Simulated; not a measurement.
SiC: geometry relaxation

System: SiC (4 atoms in the cell).
Method: DFT PBE, scalar-relativistic, plane waves, PAW, no spin polarisation.

The structure was made by a generator, so it may or may not be a known phase. Figures and captions count atoms from 1; the log counts them from 0 in places.

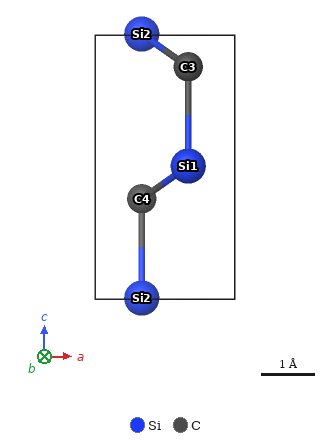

Figure 1. The input geometry (ball-and-stick view of the cell of the calculation, along the b axis; atoms are numbered from 1 in the order of the input). Near neighbours in the crystal (not all of them lie inside the picture): Si has 4 C at 1.89 to 1.91 Å; C has 4 Si at 1.89 to 1.91 Å.

### The input
```yaml
crystal:
  lattice:
    - [3.0917628281, 0.0, 0.0]
    - [-1.545881414, 2.6775451516, 0.0]
    - [0.0, 0.0, 5.0726468946]
  atoms:
    - { symbol: Si, position: [0.6666666667, 0.3333333333, 0.5045346401] }
    - { symbol: Si, position: [0.3333333333, 0.6666666667, 0.0045346401] }
    - { symbol: C, position: [0.6666666667, 0.3333333333, 0.8804653499] }
    - { symbol: C, position: [0.3333333333, 0.6666666667, 0.3804653499] }
basis:
  ecutwfc: 420
kpoints:
  mp_grid: { grid: [12, 12, 6] }
hamiltonian:
  xc: pbe
scf:
  occupations: { method: gaussian, width: 0.02 }
output:
  forces: true
  stress: true
  eigenvalues: true
  write_density: true
  write_potential: true
  elf: true
  volumetric_format: npy
relax:
  adjacent_minimum: "off"
  f_tol: 0.01
  max_steps: 80
  cell: { stress_tol: 0.05 }
```

Launch command:
```bash
dft run input.yaml --threads 1 --pin off --max-ram 2560MiB --backend cpu --events-out ev --progress --plain --runs-dir out
```

### What the program printed
```
Engine: dft, x86_64-unknown-linux-gnu
Pseudopotentials: kind: paw
Pseudopotential: Si, paw, valence charge 4, recommended cutoff 420 eV (normal), Si.paw
Pseudopotential: C, paw, valence charge 4, recommended cutoff 420 eV (normal), C.paw
Functional definition: PBE
  parameter kappa = 0.804
  parameter beta = 0.06672455060314922
  exchange = pbe_x(kappa = kappa, mu = beta*pi^2/3)
  correlation = pbe_c(beta = beta)
Crystal: 4 atoms, lattice volume = 41.993 Å³
Basis set: ecut = 420 eV, 809 PW (Γ), exchange–correlation on 48×48×72 points (8 copies of the dense FFT grid, shifted against one another)
Bands: 12, of which v1, the nominal top of the filled ones, is band 8 counted from 1 (7 counted from 0)
Symmetry: 12 space group operations
Space group: P63mc (ITA 186), of the structure as read, at distance tolerance 3.5e-5 Å
k-points: 76 of 864 (time reversal used)
Non-local potential: Si, projectors of the file, l = 0: 2, l = 1: 2, l = 2: 2
Non-local potential: C, projectors of the file, l = 0: 2, l = 1: 2, l = 2: 1
PAW form: soft (Blöchl's): semilocal exchange-correlation on the pseudo side does not see the compensation charge
PAW one-centre angular grid: Si, 110 points (default); XC on 64 Gauss nodes
PAW one-centre angular grid: C, 110 points (default); XC on 64 Gauss nodes
Initial density: superposition of atomic densities (neutral atoms: chi_scale 0, normalization atom), corrected by the library's trained network
Initial wavefunctions: pseudopotential atomic-orbital guess
Functional: x = pbe(κ = 0.804, μ = 0.2195149727645171), c = pbe(β = 0.06672455060314922)
SCF iter   1: F=—  HF=-1774.309254 eV  |F-HF|=—  |Δ(HF+E_count)|=         —  Δρ=2.65e-3  dr2=3.18e-3  ethr=1.77e-3  ⟨swp⟩=5.8  Hψ=6251  notcnv=0
preconditioner: auto → none  [insulator: Δε(μ)=2.283 eV  Ē_g=11.802 eV  σ=0.020 eV  W_gap=1.00  n_scr=2 (ndim 8)  ℏωp=22.9 eV  f_vac=0.000  D(μ)=0.00/eV (n_scr^D=0)  ε∞_Penn≈4.8]
SCF iter   2: F=—  HF=-1774.309065 eV  |F-HF|=—  |Δ(HF+E_count)|=   1.89e-4  Δρ=9.46e-4  dr2=2.38e-4  ethr=1.99e-5  ⟨swp⟩=2.4  Hψ=2415  notcnv=0
SCF iter   3: F=—  HF=-1774.309082 eV  |F-HF|=—  |Δ(HF+E_count)|=   1.69e-5  Δρ=3.99e-4  dr2=2.72e-5  ethr=1.49e-6  ⟨swp⟩=2.0  Hψ=1382  notcnv=0
SCF iter   4: F=—  HF=-1774.309069 eV  |F-HF|=—  |Δ(HF+E_count)|=   1.32e-5  Δρ=6.58e-5  dr2=8.40e-7  ethr=1.70e-7  ⟨swp⟩=2.4  Hψ=1489  notcnv=0
iter 5 did not close the SCF: its close was put off for the readings that it lacked (scf_convergence_deferred on its scf_iter line)
SCF iter   5: F=-1774.309071 eV  HF=-1774.309071 eV  |F-HF|=1.11e-8  |Δ(HF+E_count)|=   1.45e-6  Δρ=4.97e-6  dr2=3.93e-9  ethr=5.25e-9  ⟨swp⟩=2.0  Hψ=1479  notcnv=0
SCF iter   6: F=-1774.309071 eV  HF=-1774.309071 eV  |F-HF|=2.03e-10  |Δ(HF+E_count)|=   1.22e-8  Δρ=8.32e-7  dr2=1.78e-10  ethr=2.46e-11  ⟨swp⟩=5.2  Hψ=4931  notcnv=0
SCF 1 converged in 6 iterations: F = -1774.309071 eV  dr2 = 1.78e-10
  greatest PAW one-centre occupation: 0.644 electrons in one spin orbital (limit 2), on the C atom at site 3 (counted from 0), in its partial waves of l = 0
relax step   1: F+E_penalty+E_count = -1774.30907054 eV  Δ(F+E_penalty+E_count) = +0.000e0 eV  max|allowed force component| = 5.993e-3 eV/Å  Δτ_max = 0.0000 Å  P = +0.094 GPa  Ω = 41.993 Å³  (6 SCF iters, dr2 threshold 1.00e-7 eV, accepted)
Crystal: 4 atoms, lattice volume = 42.003 Å³
Initial density: handed on by an earlier stage of this run
Initial wavefunctions: those handed on with the density
iter 1 solved again at ethr=1.81e-8 eV; its pass at ethr=3.10e-3 eV (dr2=2.90e-6 eV) is discarded
SCF iter   1: F=—  HF=-1774.309122 eV  |F-HF|=—  |Δ(HF+E_count)|=         —  Δρ=8.42e-5  dr2=3.05e-6  ethr=1.81e-8  ⟨swp⟩=2.4  Hψ=6130  notcnv=0
preconditioner: auto → none  [insulator: Δε(μ)=2.305 eV  Ē_g=11.810 eV  σ=0.020 eV  W_gap=1.00  n_scr=2 (ndim 8)  ℏωp=22.9 eV  f_vac=0.000  D(μ)=0.00/eV (n_scr^D=0)  ε∞_Penn≈4.8]
SCF iter   2: F=—  HF=-1774.309061 eV  |F-HF|=—  |Δ(HF+E_count)|=   6.08e-5  Δρ=2.80e-5  dr2=2.05e-7  ethr=1.81e-8  ⟨swp⟩=2.0  Hψ=1487  notcnv=0
SCF iter   3: F=-1774.309061 eV  HF=-1774.309061 eV  |F-HF|=2.48e-9  |Δ(HF+E_count)|=   2.51e-8  Δρ=1.17e-5  dr2=2.87e-8  ethr=3.80e-10  ⟨swp⟩=7.9  Hψ=5127  notcnv=0
SCF 2 converged in 3 iterations: F = -1774.309061 eV  dr2 = 2.87e-8
relax step   2: F+E_penalty+E_count = -1774.30906103 eV  Δ(F+E_penalty+E_count) = +9.500e-6 eV  max|allowed force component| = 9.206e-4 eV/Å  Δτ_max = 0.0003 Å  P = +0.044 GPa  Ω = 42.003 Å³  energy of the carried Pulay correction = -1.764e-5 eV  (3 SCF iters, dr2 threshold 6.08e-8 eV, accepted)
Crystal: 4 atoms, lattice volume = 42.009 Å³
iter 1 solved again at ethr=5.12e-9 eV; its pass at ethr=3.10e-3 eV (dr2=8.20e-7 eV) is discarded
SCF iter   1: F=—  HF=-1774.309112 eV  |F-HF|=—  |Δ(HF+E_count)|=         —  Δρ=4.00e-5  dr2=8.28e-7  ethr=5.12e-9  ⟨swp⟩=1.5  Hψ=5868  notcnv=0
preconditioner: auto → none  [insulator: Δε(μ)=2.306 eV  Ē_g=11.809 eV  σ=0.020 eV  W_gap=1.00  n_scr=2 (ndim 8)  ℏωp=22.9 eV  f_vac=0.000  D(μ)=0.00/eV (n_scr^D=0)  ε∞_Penn≈4.8]
SCF iter   2: F=—  HF=-1774.309052 eV  |F-HF|=—  |Δ(HF+E_count)|=   6.01e-5  Δρ=1.12e-5  dr2=3.88e-8  ethr=5.12e-9  ⟨swp⟩=2.0  Hψ=1513  notcnv=0
SCF iter   3: F=-1774.309052 eV  HF=-1774.309052 eV  |F-HF|=5.25e-10  |Δ(HF+E_count)|=   8.94e-9  Δρ=4.18e-6  dr2=5.77e-9  ethr=7.99e-11  ⟨swp⟩=7.2  Hψ=4762  notcnv=0
SCF 3 converged in 3 iterations: F = -1774.309052 eV  dr2 = 5.77e-9
relax step   3: F+E_penalty+E_count = -1774.30905160 eV  Δ(F+E_penalty+E_count) = +9.439e-6 eV  max|allowed force component| = 8.435e-4 eV/Å  Δτ_max = 0.0000 Å  P = +0.011 GPa  Ω = 42.009 Å³  energy of the carried Pulay correction = -2.918e-5 eV  (3 SCF iters, dr2 threshold 1.28e-8 eV, accepted)
Initial wavefunctions: pseudopotential atomic-orbital guess (no wavefunctions were taken with the density)
iter 1 solved again at ethr=5.21e-8 eV; its pass at ethr=3.10e-3 eV (dr2=8.33e-6 eV) is discarded
SCF iter   1: F=—  HF=-1774.309138 eV  |F-HF|=—  |Δ(HF+E_count)|=         —  Δρ=5.41e-6  dr2=7.17e-9  ethr=5.21e-8  ⟨swp⟩=3.2  Hψ=8851  notcnv=0
preconditioner: auto → none  [insulator: Δε(μ)=2.307 eV  Ē_g=11.809 eV  σ=0.020 eV  W_gap=1.00  n_scr=2 (ndim 8)  ℏωp=22.9 eV  f_vac=0.000  D(μ)=0.00/eV (n_scr^D=0)  ε∞_Penn≈4.8]
SCF iter   2: F=—  HF=-1774.309076 eV  |F-HF|=—  |Δ(HF+E_count)|=   6.12e-5  Δρ=3.37e-6  dr2=3.12e-9  ethr=4.48e-11  ⟨swp⟩=3.4  Hψ=1978  notcnv=0
SCF iter   3: F=—  HF=-1774.309076 eV  |F-HF|=—  |Δ(HF+E_count)|=  2.30e-11  Δρ=1.57e-6  dr2=4.39e-10  ethr=1.95e-11  ⟨swp⟩=2.5  Hψ=1552  notcnv=0
SCF iter   4: F=—  HF=-1774.309076 eV  |F-HF|=—  |Δ(HF+E_count)|=  1.89e-10  Δρ=3.59e-7  dr2=5.74e-11  ethr=2.74e-12  ⟨swp⟩=2.1  Hψ=1413  notcnv=0
SCF iter   5: F=-1774.309076 eV  HF=-1774.309076 eV  |F-HF|=4.55e-13  |Δ(HF+E_count)|=  1.82e-12  Δρ=8.28e-8  dr2=2.60e-12  ethr=1.00e-12  ⟨swp⟩=5.9  Hψ=3884  notcnv=0
SCF 4 converged in 5 iterations: F = -1774.309076 eV  dr2 = 2.60e-12
  greatest PAW one-centre occupation: 0.644 electrons in one spin orbital (limit 2), on the C atom at site 2 (counted from 0), in its partial waves of l = 0
relax step   4: F+E_penalty+E_count = -1774.30907641 eV  Δ(F+E_penalty+E_count) = -2.481e-5 eV  max|allowed force component| = 8.203e-4 eV/Å  Δτ_max = 0.0000 Å  P = +0.012 GPa  Ω = 42.009 Å³  stress off target by 1.82e-2 GPa  SCF on the basis re-selected at this cell (its energy is not comparable with the rows above)  (5 SCF iters)
```

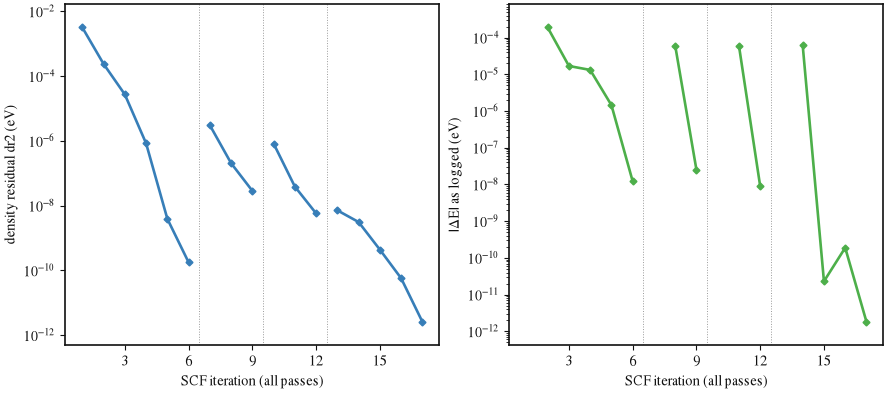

Figure 2. Convergence of the self-consistent field: density residual dr2 and size of the energy change against the SCF iteration. The dotted lines part the SCF passes of the relaxation: geometry steps, rejected trials and re-solves on a re-selected basis. The passes take 6, 3, 3 and 5 iterations.

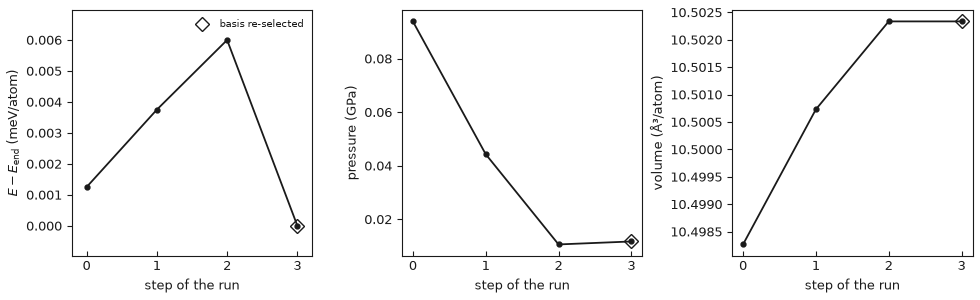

Figure 3. Progress of the relaxation, step by step (the first geometry is step 0 here and step 1 in the log). The atoms keep their places relative to the cell (all moves are under 0.005 Å). The space group stays P6_3mc (No. 186). Over 2 geometry steps the energy rises by next to nothing (0.0 meV per atom). The largest force component goes from 0.006 to 0.00082 eV/Å. The pressure goes from 0.09 to 0.01 GPa. A last SCF at the same geometry on a re-selected plane-wave basis shifts the energy by next to nothing (0.0 meV per atom). (Atoms are counted from 1 in the order of the input.)

```
basis re-selected at this cell: Δ(F+E_penalty+E_count) = -2.481e-5 eV, ΔP = +0.001 GPa vs the last step (what re-selecting the basis moved, of the pressure what is left beyond the Pulay correction that the steps carried, after the strain that the cell walked since its last selection, with what the two solves' SCF thresholds leave and, on support functions, any second-order correction that the steps lacked; it is no measure of the basis error at this ecutwfc). This SCF's stress stands 1.82e-2 GPa from its target on what of the cell is left free (relax.cell.stress_tol is 5.00e-2 GPa) and its largest allowed force component is 8.20e-4 eV/Å (relax.f_tol is 1.00e-2 eV/Å): within both
SCF converged after 5 iterations
Free energy (F): -1774.309076 eV
Harris-Foulkes:  -1774.309076 eV  (|F-HF|=4.55e-13)
Internal energy: -1774.309076 eV  (E = F + TS)
E sigma→0 (E₀):  -1774.309076 eV
Fermi energy:    10.589394 eV
--- Per-component energies (eV) ---
  E_band       = 55.085075
  E_kinetic    = 269.970676
  E_local      = -212.413793  (includes V_loc(G=0)·N_el)
  E_nonlocal   = 103.279312
  E_hartree    = 65.330691
  E_xc         = -210.545779
  E_vxc        = -218.142682  (∫ρ·V_xc dr)
  E_paw        = -1224.024022  (= ΣΔE_a)
  E_vpaw       = -18.269841  (= ΣTr[D̂ρ^β])
  E_aug_tail   = 0.000025  (compensation charges beyond the density's cutoff)
  E_ewald      = -565.906186
  E_smearing   = -0.000000  (= −TS)
  E_closure    = 0.000000  (closes the sum)
  Σ components = -1774.309076   (vs F -1774.309076, Δ=0.00e0)
--- Forces (eV/Å), atoms counted from 1 ---
  atom   1  Si    -0.00000000    -0.00000000     0.00082079
  atom   2  Si    -0.00000000     0.00000000     0.00082079
  atom   3  C      0.00000000    -0.00000000    -0.00081981
  atom   4  C     -0.00000000     0.00000000    -0.00081981
  max |Σ_I F_I| component: 1.95e-6 eV/Å
--- Stress (GPa, compression-positive) ---
        0.018186       0.000000       0.000000
        0.000000       0.018186       0.000000
        0.000000       0.000000      -0.001193
  P = ⅓ Tr σ = 0.0117 GPa (0.117 kbar)
--- Band table (eV; the first three rows and the last of 76) ---
  k-point 0: bands = ["-6.0094", "-2.5002", "0.8276", "8.1278", "8.1278", "9.3272", "9.4359", "9.4359", "14.1059", "15.4655", "16.0145", "16.0145"]
  k-point 1: bands = ["-5.8753", "-3.0302", "1.5758", "8.2029", "8.2029", "8.5916", "9.3335", "9.3335", "14.2314", "16.0112", "16.0633", "16.0633"]
  k-point 2: bands = ["-5.4771", "-3.9717", "3.1575", "6.9426", "8.4161", "8.4161", "9.0663", "9.0663", "14.6022", "15.9432", "16.2707", "16.2707"]
  k-point 75: bands = ["-1.2895", "-1.2895", "1.7351", "1.7351", "3.8772", "3.8772", "7.7105", "7.7105", "14.4311", "14.4311", "15.4277", "15.4277"]
--- Relaxed structure (3 steps of the walk, 3 accepted, 1 SCFs on fresh bases) ---
  F+E_penalty+E_count = -1774.30907641 eV   max|allowed force component| = 8.203e-4 eV/Å   (the final SCF, on the basis selected at the relaxed cell)
  cell:  # Å, volume = 42.0093 Å³
    - [3.091854658460866, -2.8868408347007222e-11, 4.088789523347668e-20]
    - [-1.545927329205432, 2.6776246790508034, -1.9609595711281288e-20]
    - [6.708465891957296e-20, 1.5806914023486736e-21, 5.074310315599817]
  atoms:
    - { symbol: Si, position: [0.6666666666666665, 0.33333333333333326, 0.5045786477756335] }
    - { symbol: Si, position: [0.3333333333333333, 0.6666666666666665, 0.004578647775633552] }
    - { symbol: C, position: [0.6666666666666665, 0.33333333333333326, 0.8804213422243663] }
    - { symbol: C, position: [0.3333333333333333, 0.6666666666666665, 0.38042134222436647] }
```

### Trajectory as extended XYZ (Å, eV, eV/Å), 4 frames, from step=1 to step=4
```
4
Lattice="3.0918 0.0000 0.0000 -1.5459 2.6775 0.0000 0.0000 0.0000 5.0726" Properties=species:S:1:pos:R:3:forces:R:3 step=1 energy=-1774.30907 pressure_GPa=0.09
Si    1.5459    0.8925    2.5593    0.0000   0.0000   0.0060
Si    0.0000    1.7850    0.0230    0.0000   0.0000   0.0060
C     1.5459    0.8925    4.4663    0.0000   0.0000  -0.0060
C     0.0000    1.7850    1.9300    0.0000   0.0000  -0.0060
4
Lattice="3.0916 0.0000 0.0000 -1.5458 2.6774 0.0000 0.0000 0.0000 5.0745" Properties=species:S:1:pos:R:3:forces:R:3 step=2 energy=-1774.30906 pressure_GPa=0.04
Si    1.5458    0.8925    2.5605    0.0000   0.0000   0.0009
Si    0.0000    1.7849    0.0233    0.0000   0.0000   0.0009
C     1.5458    0.8925    4.4676    0.0000   0.0000  -0.0009
C     0.0000    1.7849    1.9304    0.0000   0.0000  -0.0009
4
Lattice="3.0919 0.0000 0.0000 -1.5459 2.6776 0.0000 0.0000 0.0000 5.0743" Properties=species:S:1:pos:R:3:forces:R:3 step=3 energy=-1774.30905 pressure_GPa=0.01
Si    1.5459    0.8925    2.5604    0.0000   0.0000   0.0008
Si    0.0000    1.7851    0.0232    0.0000   0.0000   0.0008
C     1.5459    0.8925    4.4675    0.0000   0.0000  -0.0008
C     0.0000    1.7851    1.9304    0.0000   0.0000  -0.0008
4
Lattice="3.0919 0.0000 0.0000 -1.5459 2.6776 0.0000 0.0000 0.0000 5.0743" Properties=species:S:1:pos:R:3:forces:R:3 step=4 energy=-1774.30908 pressure_GPa=0.01
Si    1.5459    0.8925    2.5604    0.0000   0.0000   0.0008
Si    0.0000    1.7851    0.0232    0.0000   0.0000   0.0008
C     1.5459    0.8925    4.4675    0.0000   0.0000  -0.0008
C     0.0000    1.7851    1.9304    0.0000   0.0000  -0.0008
```

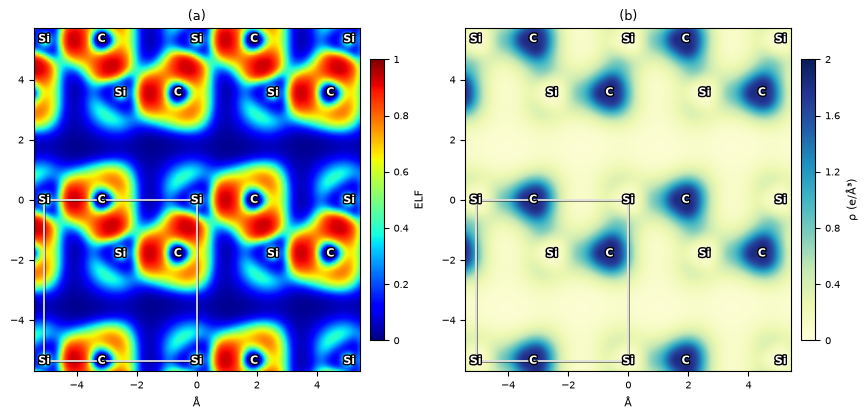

Figure 4. (a) ELF; (b) valence pseudo-density on the (110) plane of the conventional cell. The plane passes through Si and C nuclei. Away from the nuclei the density in this plane falls to 0.04 e/Å³ at its lowest. The fields are those of the smooth PAW valence density.

### Key numbers

- outcome: converged
- space group (tolerance 0.01 Å): P6₃mc (186)
- electrons treated: 16
- free energy: −1774.3091 eV
- Fermi energy: 10.589 eV
- gap on the k-point mesh: 2.31 eV
- pressure: 0.01 GPa
- final volume: 42.01 Å³
- largest force (length of the vector) at the end: 0.001 eV/Å
- final cell: a = 3.092 Å, b = 3.092 Å, c = 5.074 Å, α = 90.00°, β = 90.00°, γ = 120.00°
- hardware: 1 thread of AMD EPYC (Zen 3), 176 GiB of memory available, shared host
- wall time: 23 s
- peak memory: 0.41 GiB
